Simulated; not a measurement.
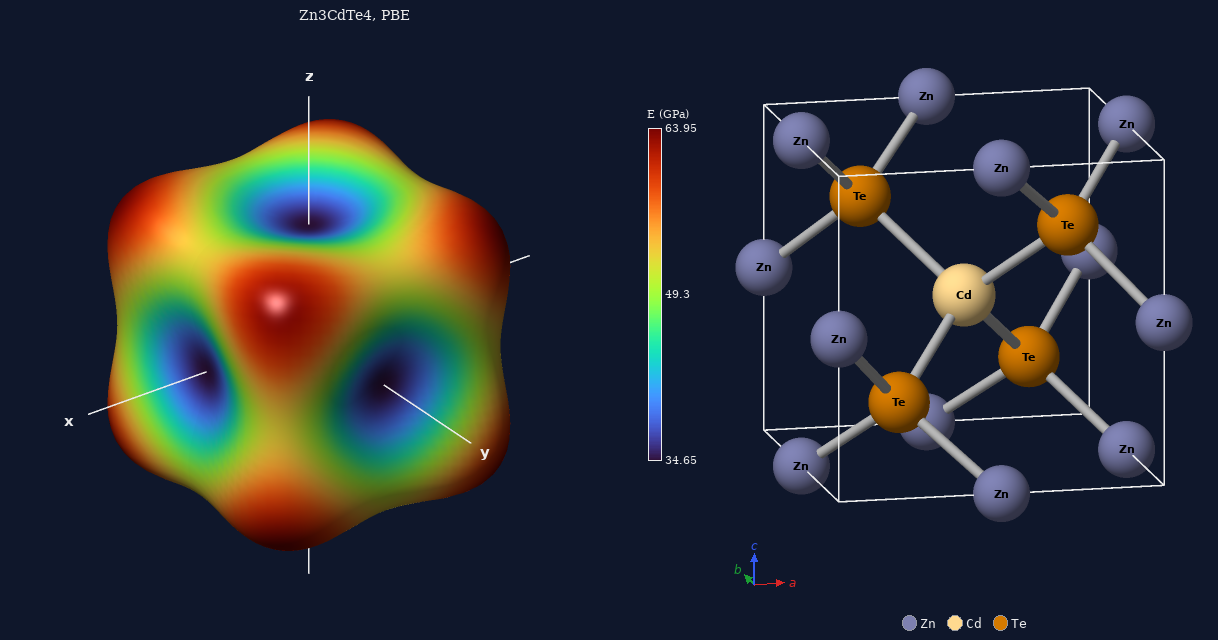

Plotted: Young's modulus as a surface whose radius and colour give its value in each direction for Zn₃CdTe₄, space group P-43m (No. 215) (cell built by us, not taken from a database). The cell is drawn beside the plot.

Starting cell:
```
CELL_PARAMETERS angstrom
6.28975 0.00000 0.00000
0.00000 6.28975 0.00000
0.00000 0.00000 6.28975
ATOMIC_POSITIONS crystal
Zn 0.50000 0.00000 0.00000
Zn 0.00000 0.00000 0.50000
Zn 0.00000 0.50000 0.00000
Cd 0.50000 0.50000 0.50000
Te 0.75947 0.24053 0.75947
Te 0.75947 0.75947 0.24053
Te 0.24053 0.24053 0.24053
Te 0.24053 0.75947 0.75947
```

Computed with an electronic-structure code: elastic stress-strain coefficients at zero temperature from small strains of the given cell, Voigt order xx yy zz yz xz xy, Cartesian axes of the cell vectors; plane waves with PAW datasets, Γ-centred k mesh. Level: PBE, no spin polarisation.

wave cutoff 420 eV; k mesh 4×4×4; occupations fixed; ions relaxed; strain amplitude 0.002.

Q: How anisotropic is Young's modulus?

A: Over all directions E runs from 35 to 64 GPa, a ratio of 1.85.

Q: What is E along the Cartesian axes and along their diagonal?

A: E is 35 GPa along x, y and z alike, and 64 GPa along the body diagonal x + y + z.

The PBE elastic-constant run behind this (8 atoms in its input) needed 5 min (wall time) on 4 threads of Arm Neoverse V1, with a peak memory of 0.98 GiB. Launch command: `dft run input.yaml --threads 4 --pin off --max-ram 8192MiB --backend cpu --events-out ev --progress --plain --runs-dir out`. The host was shared, so the time is rough. The program was a development build.
